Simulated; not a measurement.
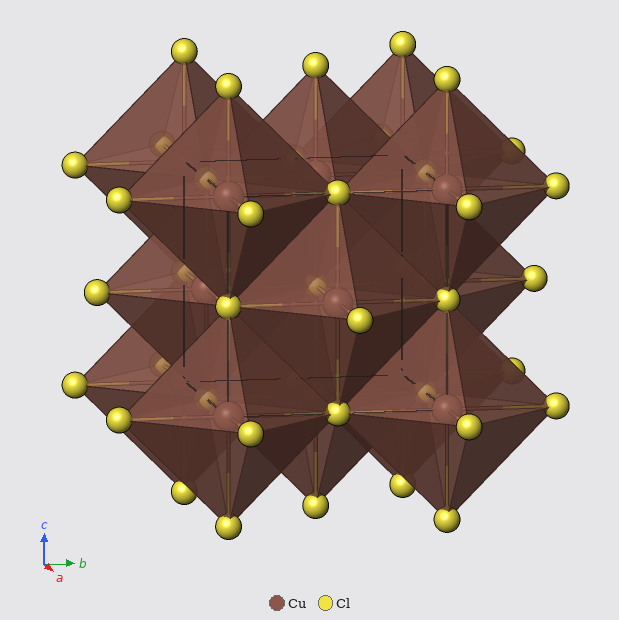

The figure gives a polyhedral picture of the atoms, viewed slightly off an axis. The wireframe shows the conventional unit cell. A few atoms beyond the faces are included.

CuCl, rock salt (NaCl type), space group Fm-3m (No. 225), a = 5.197 Å, b = 5.197 Å, c = 5.197 Å, α = 90.00°, β = 90.00°, γ = 90.00°. The structure comes from a structure type filled with these elements by a generator (whether the compound takes this form wasn't checked). The cell was then strained or its atoms displaced on purpose. A calculation with the program used it as input.

This one geometry was computed with an electronic-structure code (DFT, plane waves, PAW) at three levels of theory: r2SCAN, PBE and HSE06. It was relaxed with r2SCAN and then strained.

Which level gives the highest pressure at this volume, and what does that say about its equilibrium volume?

Highest: PBE (-1.8 GPa) and HSE06 (-1.4 GPa), which points to the largest equilibrium volume. Lowest, with the smallest volume: r2SCAN (-3.8 GPa). Levels within 0.5 GPa of each other can't be told apart.

How does the band gap change with the level of theory?

PBE: a gap of 0.17 eV, indirect; r2SCAN: a gap of 0.69 eV, indirect; HSE06: a gap of 2.15 eV, indirect.

Collect the results in a table.

| level | cutoff (eV) | k-mesh of the run's cell | gap (eV) | pressure (GPa) |
| --- | --- | --- | --- | --- |
| r2SCAN | 500 | 8×8×8 | 0.69 | -3.8 |
| PBE | 420 | 8×8×8 | 0.17 | -1.8 |
| HSE06 | 420 | 6×6×6 | 2.15 | -1.4 |

Gaps are taken on the k-mesh, the band path or extra points of each run.

Wall times with 2 atoms in the input: PBE single point, 0.51 s; r2SCAN single point, 1.1 s; HSE06 single point, 18 s. They ran on 4 threads (processor not recorded). Launch command: `dft run input.yaml --threads 4 --pin off --max-ram 3686MiB --backend cpu --events-out ev --progress --plain --runs-dir out`. This isn't a like-for-like benchmark. The program was a development build.
